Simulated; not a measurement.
## InSb: molecular dynamics (part 3 of 3)

Continued. System: InSb (P6₃mc, 16 atoms in the cell). Method: DFT, PBEsol, plane waves, PAW; cutoff 420 eV, 3×3×2 k-mesh, Fermi–Dirac smearing of 0.146 eV. The structure was built on a prototype by a generator. The run did not end well. The geometry comes from this level: r2SCAN. It belongs to a series of runs on one base structure; here: NVT, Nosé–Hoover thermostat at 1700 K.

Geometry of the input (Å; fractional positions):
```
9.2494  -0.0000  0.0000
-4.6247  8.0102  0.0000
0.0000  0.0000  7.6101
In 0.1667  0.3333  0.0005
In 0.3333  0.1667  0.5005
Sb 0.1667  0.3333  0.3745
Sb 0.3333  0.1667  0.8745
In 0.1667  0.8333  0.0005
In 0.3333  0.6667  0.5005
Sb 0.1667  0.8333  0.3745
Sb 0.3333  0.6667  0.8745
In 0.6667  0.3333  0.0005
In 0.8333  0.1667  0.5005
Sb 0.6667  0.3333  0.3745
Sb 0.8333  0.1667  0.8745
In 0.6667  0.8333  0.0005
In 0.8333  0.6667  0.5005
Sb 0.6667  0.8333  0.3745
Sb 0.8333  0.6667  0.8745
```

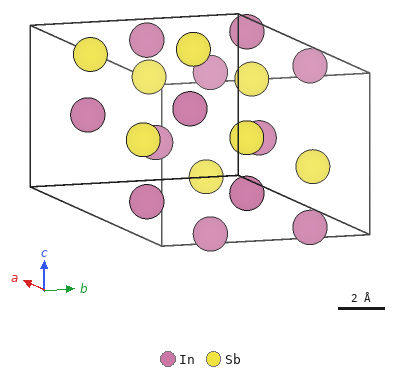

*The geometry at step 15 of the log (spheres-only view of the cell of the calculation, seen at an oblique angle).*

**Trajectory as extended XYZ, continued**
```
16
Lattice="9.2494 -0.0000 0.0000 -4.6247 8.0102 0.0000 0.0000 0.0000 7.6101" Properties=species:S:1:pos:R:3:forces:R:3 step=10 time_fs=30.0 energy=-95467.52162 temperature=924.8
In   -0.0428    2.7196   -0.0563    0.8688  -1.8355   0.8779
In    2.2200    1.3938    3.8494    0.7201  -0.5446   0.3889
Sb   -0.0572    2.4957    2.7511    0.3876   1.2802   0.0125
Sb    2.3746    1.2335    6.8668   -0.1780   1.2298  -0.9703
In   -2.1992    6.6556   -0.0525   -0.4711  -1.0542   0.5269
In   -0.0379    5.4153    3.8081   -0.6938  -1.1960   0.2074
Sb   -2.4314    6.5614    2.8981    1.5391   1.4769  -0.8438
Sb   -0.0235    5.1112    6.6631    0.7830   2.6491  -0.6509
In    4.6437    2.8247   -0.0113    0.0986  -0.5738   0.3297
In    6.9555    1.3996    3.7606   -0.3371  -0.9312   0.1370
Sb    4.6994    2.7203    2.9061   -0.8227  -0.3465  -0.4432
Sb    7.0107    1.5364    6.5590   -0.9527  -1.1628   0.2834
In    2.4280    6.7294    0.0812   -0.9663   0.4030  -0.4787
In    4.7021    5.3574    3.7640   -1.6583  -0.5258   0.6404
Sb    2.2032    6.5621    2.8643    0.9956   0.8214   0.1288
Sb    4.5621    5.3920    6.6128    0.6872   0.3100  -0.1461
16
Lattice="9.2494 -0.0000 0.0000 -4.6247 8.0102 0.0000 0.0000 0.0000 7.6101" Properties=species:S:1:pos:R:3:forces:R:3 step=11 time_fs=33.0 energy=-95467.31504 temperature=821.6
In   -0.0445    2.7194   -0.0599    0.9390  -1.9820   0.9543
In    2.2129    1.3980    3.8547    0.7624  -0.5693   0.4081
Sb   -0.0619    2.4821    2.7413    0.4305   1.3342   0.0173
Sb    2.3802    1.2267    6.8851   -0.1827   1.3077  -1.0216
In   -2.1893    6.6504   -0.0564   -0.5001  -1.1087   0.5482
In   -0.0438    5.4190    3.8085   -0.7358  -1.2504   0.2273
Sb   -2.4392    6.5541    2.9006    1.6631   1.5822  -0.9085
Sb   -0.0235    5.0955    6.6622    0.8214   2.8512  -0.7167
In    4.6460    2.8385   -0.0118    0.0993  -0.6199   0.3510
In    6.9564    1.4031    3.7561   -0.3677  -0.9877   0.1555
Sb    4.7046    2.7244    2.9105   -0.8822  -0.3733  -0.4771
Sb    7.0155    1.5532    6.5503   -1.0340  -1.2381   0.2938
In    2.4365    6.7360    0.0874   -1.0113   0.4309  -0.4941
In    4.7050    5.3577    3.7614   -1.7873  -0.5691   0.6908
Sb    2.1950    6.5531    2.8662    1.0595   0.8666   0.1220
Sb    4.5579    5.3981    6.6082    0.7260   0.3256  -0.1504
16
Lattice="9.2494 -0.0000 0.0000 -4.6247 8.0102 0.0000 0.0000 0.0000 7.6101" Properties=species:S:1:pos:R:3:forces:R:3 step=12 time_fs=36.0 energy=-95467.12915 temperature=729.5
In   -0.0455    2.7176   -0.0627    1.0024  -2.0930   1.0126
In    2.2065    1.4017    3.8603    0.7974  -0.5885   0.4232
Sb   -0.0663    2.4694    2.7315    0.4713   1.3767   0.0300
Sb    2.3858    1.2209    6.9028   -0.1849   1.3668  -1.0650
In   -2.1798    6.6443   -0.0600   -0.5275  -1.1442   0.5631
In   -0.0502    5.4218    3.8092   -0.7652  -1.2941   0.2416
Sb   -2.4458    6.5480    2.9024    1.7596   1.6694  -0.9616
Sb   -0.0229    5.0818    6.6609    0.8561   3.0102  -0.7681
In    4.6483    2.8519   -0.0120    0.0986  -0.6607   0.3696
In    6.9570    1.4060    3.7517   -0.3946  -1.0365   0.1717
Sb    4.7091    2.7282    2.9145   -0.9354  -0.3996  -0.5082
Sb    7.0195    1.5692    6.5417   -1.1078  -1.3040   0.3030
In    2.4443    6.7430    0.0932   -1.0483   0.4549  -0.5066
In    4.7066    5.3575    3.7592   -1.8890  -0.5992   0.7296
Sb    2.1877    6.5448    2.8682    1.1095   0.9036   0.1146
Sb    4.5541    5.4045    6.6034    0.7578   0.3383  -0.1495
16
Lattice="9.2494 -0.0000 0.0000 -4.6247 8.0102 0.0000 0.0000 0.0000 7.6101" Properties=species:S:1:pos:R:3:forces:R:3 step=13 time_fs=39.0 energy=-95466.97081 temperature=651.9
In   -0.0457    2.7142   -0.0648    1.0577  -2.1620   1.0484
In    2.2006    1.4050    3.8663    0.8251  -0.6023   0.4339
Sb   -0.0704    2.4577    2.7216    0.5090   1.4083   0.0523
Sb    2.3913    1.2161    6.9197   -0.1845   1.4054  -1.1012
In   -2.1706    6.6374   -0.0631   -0.5538  -1.1594   0.5721
In   -0.0573    5.4235    3.8100   -0.7805  -1.3275   0.2493
Sb   -2.4512    6.5430    2.9036    1.8235   1.7358  -1.0012
Sb   -0.0216    5.0703    6.6590    0.8879   3.1185  -0.8017
In    4.6507    2.8648   -0.0120    0.0965  -0.6956   0.3854
In    6.9574    1.4080    3.7474   -0.4170  -1.0775   0.1847
Sb    4.7130    2.7317    2.9182   -0.9821  -0.4257  -0.5364
Sb    7.0227    1.5842    6.5333   -1.1727  -1.3599   0.3119
In    2.4512    6.7504    0.0986   -1.0775   0.4748  -0.5169
In    4.7068    5.3569    3.7577   -1.9588  -0.6134   0.7545
Sb    2.1810    6.5371    2.8703    1.1446   0.9323   0.1075
Sb    4.5509    5.4111    6.5985    0.7827   0.3480  -0.1427
16
Lattice="9.2494 -0.0000 0.0000 -4.6247 8.0102 0.0000 0.0000 0.0000 7.6101" Properties=species:S:1:pos:R:3:forces:R:3 step=14 time_fs=42.0 energy=-95466.84528 temperature=591.5
In   -0.0452    2.7092   -0.0661    1.1039  -2.1841   1.0581
In    2.1953    1.4079    3.8726    0.8455  -0.6110   0.4405
Sb   -0.0742    2.4470    2.7118    0.5428   1.4299   0.0859
Sb    2.3966    1.2123    6.9359   -0.1816   1.4226  -1.1309
In   -2.1619    6.6295   -0.0658   -0.5793  -1.1534   0.5758
In   -0.0649    5.4243    3.8110   -0.7810  -1.3511   0.2497
Sb   -2.4553    6.5393    2.9041    1.8507   1.7799  -1.0261
Sb   -0.0197    5.0609    6.6565    0.9172   3.1707  -0.8147
In    4.6532    2.8773   -0.0116    0.0930  -0.7241   0.3983
In    6.9574    1.4093    3.7433   -0.4345  -1.1107   0.1938
Sb    4.7161    2.7349    2.9215   -1.0218  -0.4517  -0.5616
Sb    7.0251    1.5984    6.5251   -1.2272  -1.4054   0.3214
In    2.4574    6.7581    0.1037   -1.0992   0.4903  -0.5258
In    4.7055    5.3558    3.7566   -1.9928  -0.6098   0.7640
Sb    2.1752    6.5300    2.8725    1.1637   0.9530   0.1012
Sb    4.5483    5.4180    6.5935    0.8006   0.3550  -0.1295
16
Lattice="9.2494 -0.0000 0.0000 -4.6247 8.0102 0.0000 0.0000 0.0000 7.6101" Properties=species:S:1:pos:R:3:forces:R:3 step=15 time_fs=45.0 energy=-95466.75576 temperature=550.0
In   -0.0438    2.7025   -0.0666    1.1396  -2.1575   1.0391
In    2.1906    1.4103    3.8793    0.8587  -0.6149   0.4430
Sb   -0.0776    2.4373    2.7020    0.5718   1.4420   0.1317
Sb    2.4018    1.2094    6.9514   -0.1759   1.4180  -1.1549
In   -2.1535    6.6208   -0.0681   -0.6046  -1.1264   0.5746
In   -0.0732    5.4240    3.8122   -0.7660  -1.3654   0.2424
Sb   -2.4580    6.5368    2.9038    1.8393   1.8007  -1.0356
Sb   -0.0172    5.0538    6.6535    0.9444   3.1644  -0.8057
In    4.6558    2.8892   -0.0110    0.0883  -0.7457   0.4081
In    6.9570    1.4097    3.7392   -0.4465  -1.1361   0.1984
Sb    4.7186    2.7378    2.9244   -1.0543  -0.4775  -0.5834
Sb    7.0267    1.6116    6.5172   -1.2697  -1.4399   0.3324
In    2.4628    6.7663    0.1083   -1.1137   0.5012  -0.5339
In    4.7027    5.3543    3.7562   -1.9893  -0.5877   0.7569
Sb    2.1702    6.5236    2.8748    1.1662   0.9658   0.0960
Sb    4.5461    5.4252    6.5883    0.8115   0.3591  -0.1092
16
Lattice="9.2494 -0.0000 0.0000 -4.6247 8.0102 0.0000 0.0000 0.0000 7.6101" Properties=species:S:1:pos:R:3:forces:R:3 step=16 time_fs=48.0 energy=-95466.70323 temperature=527.9
In   -0.0415    2.6941   -0.0663    1.1634  -2.0832   0.9904
In    2.1866    1.4122    3.8863    0.8651  -0.6144   0.4414
Sb   -0.0805    2.4285    2.6922    0.5953   1.4455   0.1909
Sb    2.4070    1.2076    6.9661   -0.1673   1.3920  -1.1742
In   -2.1456    6.6112   -0.0699   -0.6298  -1.0790   0.5693
In   -0.0821    5.4227    3.8136   -0.7357  -1.3711   0.2270
Sb   -2.4595    6.5356    2.9027    1.7891   1.7983  -1.0295
Sb   -0.0139    5.0488    6.6498    0.9700   3.1002  -0.7743
In    4.6584    2.9006   -0.0100    0.0822  -0.7602   0.4148
In    6.9564    1.4093    3.7354   -0.4528  -1.1537   0.1982
Sb    4.7203    2.7404    2.9269   -1.0793  -0.5031  -0.6018
Sb    7.0273    1.6238    6.5094   -1.2988  -1.4633   0.3459
In    2.4673    6.7749    0.1126   -1.1212   0.5074  -0.5416
In    4.6984    5.3523    3.7563   -1.9479  -0.5471   0.7332
Sb    2.1660    6.5179    2.8771    1.1521   0.9711   0.0921
Sb    4.5446    5.4327    6.5831    0.8157   0.3606  -0.0817
16
Lattice="9.2494 -0.0000 0.0000 -4.6247 8.0102 0.0000 0.0000 0.0000 7.6101" Properties=species:S:1:pos:R:3:forces:R:3 step=17 time_fs=51.0 energy=-95466.68644 temperature=524.8
In   -0.0384    2.6842   -0.0653    1.1741  -1.9651   0.9121
In    2.1832    1.4137    3.8937    0.8650  -0.6098   0.4360
Sb   -0.0831    2.4207    2.6825    0.6126   1.4410   0.2641
Sb    2.4120    1.2067    6.9800   -0.1557   1.3455  -1.1897
In   -2.1381    6.6007   -0.0714   -0.6551  -1.0125   0.5605
In   -0.0916    5.4204    3.8152   -0.6908  -1.3688   0.2035
Sb   -2.4597    6.5357    2.9010    1.7019   1.7739  -1.0086
Sb   -0.0100    5.0461    6.6456    0.9942   2.9822  -0.7216
In    4.6612    2.9115   -0.0087    0.0749  -0.7672   0.4181
In    6.9554    1.4079    3.7316   -0.4534  -1.1636   0.1927
Sb    4.7213    2.7426    2.9290   -1.0968  -0.5283  -0.6166
Sb    7.0270    1.6351    6.5018   -1.3134  -1.4755   0.3626
In    2.4710    6.7838    0.1165   -1.1222   0.5089  -0.5492
In    4.6925    5.3498    3.7570   -1.8703  -0.4896   0.6933
Sb    2.1626    6.5128    2.8795    1.1216   0.9695   0.0894
Sb    4.5437    5.4404    6.5778    0.8133   0.3594  -0.0467
16
Lattice="9.2494 -0.0000 0.0000 -4.6247 8.0102 0.0000 0.0000 0.0000 7.6101" Properties=species:S:1:pos:R:3:forces:R:3 step=18 time_fs=54.0 energy=-95466.70217 temperature=539.2
In   -0.0343    2.6726   -0.0636    1.1704  -1.8093   0.8058
In    2.1804    1.4147    3.9015    0.8587  -0.6013   0.4268
Sb   -0.0853    2.4140    2.6730    0.6234   1.4295   0.3513
Sb    2.4169    1.2068    6.9931   -0.1406   1.2800  -1.2023
In   -2.1311    6.5894   -0.0724   -0.6802  -0.9291   0.5489
In   -0.1017    5.4170    3.8169   -0.6325  -1.3594   0.1722
Sb   -2.4587    6.5370    2.8985    1.5814   1.7294  -0.9741
Sb   -0.0053    5.0455    6.6408    1.0171   2.8170  -0.6495
In    4.6639    2.9219   -0.0071    0.0663  -0.7668   0.4181
In    6.9540    1.4057    3.7280   -0.4482  -1.1659   0.1821
Sb    4.7215    2.7444    2.9307   -1.1065  -0.5528  -0.6275
Sb    7.0258    1.6453    6.4945   -1.3126  -1.4767   0.3831
In    2.4739    6.7933    0.1201   -1.1169   0.5057  -0.5569
In    4.6852    5.3470    3.7582   -1.7597  -0.4175   0.6385
Sb    2.1600    6.5084    2.8820    1.0753   0.9615   0.0876
Sb    4.5433    5.4485    6.5724    0.8047   0.3557  -0.0043
16
Lattice="9.2494 -0.0000 0.0000 -4.6247 8.0102 0.0000 0.0000 0.0000 7.6101" Properties=species:S:1:pos:R:3:forces:R:3 step=19 time_fs=57.0 energy=-95466.74567 temperature=568.9
In   -0.0293    2.6597   -0.0612    1.1513  -1.6238   0.6743
In    2.1783    1.4153    3.9097    0.8468  -0.5892   0.4142
Sb   -0.0870    2.4081    2.6636    0.6272   1.4116   0.4524
Sb    2.4218    1.2078    7.0055   -0.1218   1.1974  -1.2129
In   -2.1245    6.5773   -0.0730   -0.7047  -0.8313   0.5350
In   -0.1123    5.4125    3.8188   -0.5624  -1.3435   0.1336
Sb   -2.4566    6.5396    2.8953    1.4327   1.6675  -0.9277
Sb    0.0002    5.0469    6.6355    1.0387   2.6133  -0.5611
In    4.6668    2.9318   -0.0052    0.0564  -0.7590   0.4147
In    6.9523    1.4026    3.7245   -0.4375  -1.1608   0.1664
Sb    4.7208    2.7459    2.9319   -1.1086  -0.5762  -0.6343
Sb    7.0236    1.6546    6.4874   -1.2959  -1.4674   0.4080
In    2.4759    6.8032    0.1232   -1.1056   0.4981  -0.5647
In    4.6766    5.3439    3.7600   -1.6208  -0.3341   0.5708
Sb    2.1582    6.5046    2.8846    1.0142   0.9479   0.0862
Sb    4.5435    5.4569    6.5670    0.7902   0.3495   0.0452
```

**Outcome**

| quantity | value |
| --- | --- |
| outcome | stopped at the time limit |
| mean temperature over the second half | 643 K |
| trajectory | 19 steps, 57 fs |
| ensemble | nvt_nose_hoover |
| temperature in the input | 1700 K |
| time step | 3.0 fs |
| space group of the start (tolerance 0.01 Å) | P6₃mc (186) |
| hardware | 4 threads of Arm Neoverse V1, 112 GiB of memory available, shared host |
| wall time | 7.6 min (CPU time 30 min) |
| peak memory | 2.2 GiB |

**What went wrong**

The run was cut off by its time limit, so the output is incomplete.
